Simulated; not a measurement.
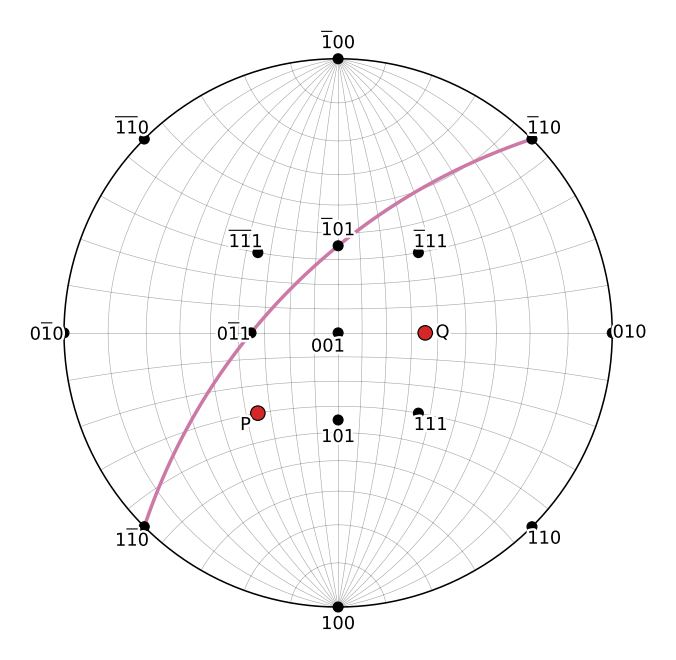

Crystal: IrO2, the geometry relaxed (final pressure about 5 GPa) with DFT, PAW plane waves, lda+U, spin-orbit; the starting structure was generated, so it need not be a known form of this composition. Stereographic projection of plane normals (upper hemisphere) centred on (0 0 1). All values are computed from the atomic coordinates in the standard setting (tolerance 0.002 Å).

a = 4.426 Å, b = 4.426 Å, c = 3.128 Å, α = 90.00°, β = 90.00°, γ = 90.00°.

### Index the poles marked P, Q.

P is (1 −1 1), 45.0° from the centre; Q is (0 1 1), 35.3° from the centre.

### Which zone does the coloured great circle trace?

The zone [1 1 1]: its poles satisfy h + k + l = 0.

### What is the angle between the normals of (−1 1 0) and (−1 −1 0), and what are their d_hkl = 1/|g|?

90.0°; d = 3.130 Å and 3.130 Å.

Timing: the run behind this (6 atoms in its input) needed 2.6 min (wall time) on 2 threads (processor not recorded). The program was a development build.
